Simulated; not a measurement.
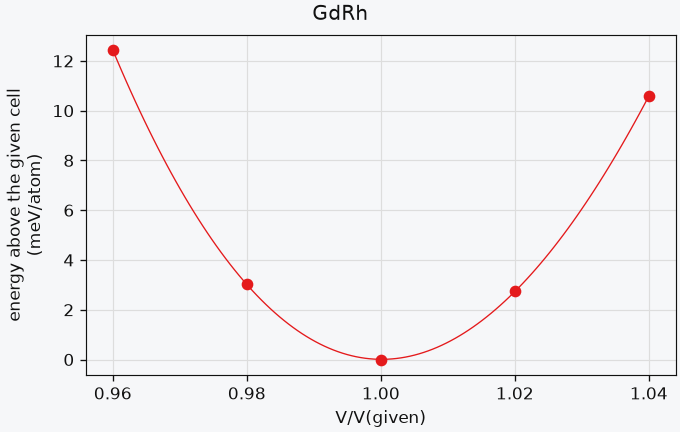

The picture above shows the energy above the given cell against V/V(given) for GdRh, space group Pm-3m (No. 221) (cell built by us, not taken from a database).

The given structure:
```yaml
crystal:
  lattice:
    - [3.40498, 0.00000, 0.00000]
    - [0.00000, 3.40498, 0.00000]
    - [0.00000, 0.00000, 3.40498]
  atoms:
    - { symbol: Gd, position: [0.00000, 0.00000, 0.00000] }
    - { symbol: Rh, position: [0.50000, 0.50000, 0.50000] }
```

How it was computed, with an electronic-structure code: plane-wave density functional theory, PAW datasets, Gaussian smearing 0.05 eV: equation of state, the given cell scaled in volume with shape and atoms relaxed at each volume (as far as symmetry leaves them free); third-order Birch-Murnaghan fit. Level: PBEsol, collinear spin. The state reached is ferromagnetic.

- PAW set: soft_2
- wave cutoff: 420 eV
- k mesh: 10×10×10

V(given) is 19.74 Å³/atom.

From this curve and the settings, what does the calculation give for the pressure and largest site moment at the same points?

The pressure falls from 5.204 GPa at V/V(given) 0.96 to −4.171 GPa at 1.04, and changes sign near 1.00. The largest site moment rises from 6.940 μB at V/V(given) 0.96 to 6.964 μB at 1.04.

```tsv
V/V(given)	pressure (GPa)	largest site moment (μB)
0.96	5.204	6.940
0.98	2.464	6.947
1.00	0.004	6.954
1.02	-2.198	6.959
1.04	-4.171	6.964
```

Timing: 5 of the runs behind this (inputs of 2 atoms) needed 6.9 to 12 s of wall time each (median 7.3 s), on 4 threads (processor not recorded). Launch command: `dft run input.yaml --threads 4 --pin off --max-ram 4096MiB --backend cpu --events-out ev --progress --plain --runs-dir out`. The program was a development build.
